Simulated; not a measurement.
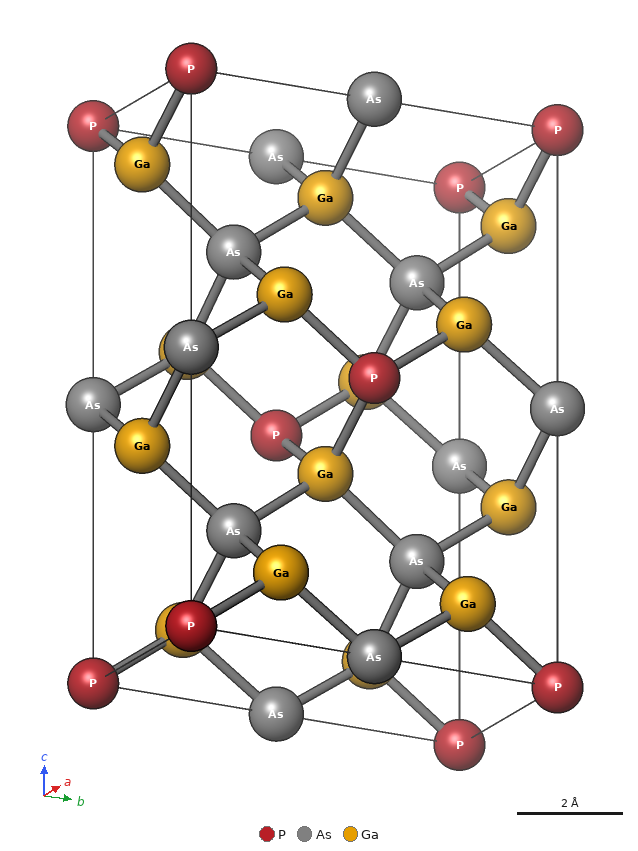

Ball-and-stick drawing of the structure, looking from a general direction. Lines trace the edges of the conventional unit cell.

Ga$_{4}$As$_{3}$P, space group Amm2 (No. 38), a = 3.97 Å, b = 7.94 Å, c = 11.22 Å, α = 90.00°, β = 90.00°, γ = 90.00°.

The numbers come from an electronic-structure code, difference of finished runs, DFT, PBE, plane waves, PAW, using cutoff 420 eV.

Question: Predict the gap.

Answer: A semiconductor at this level, with a gap of 0.74 eV.

The structure comes from a structure type filled with these elements by a generator (whether the compound takes this form wasn't checked). Earlier steps of the study, as a rule a relaxation of our own, may have changed the cell and positions, so they can lie some per cent off the listed ones. The program was used for an electronic-structure calculation on it.
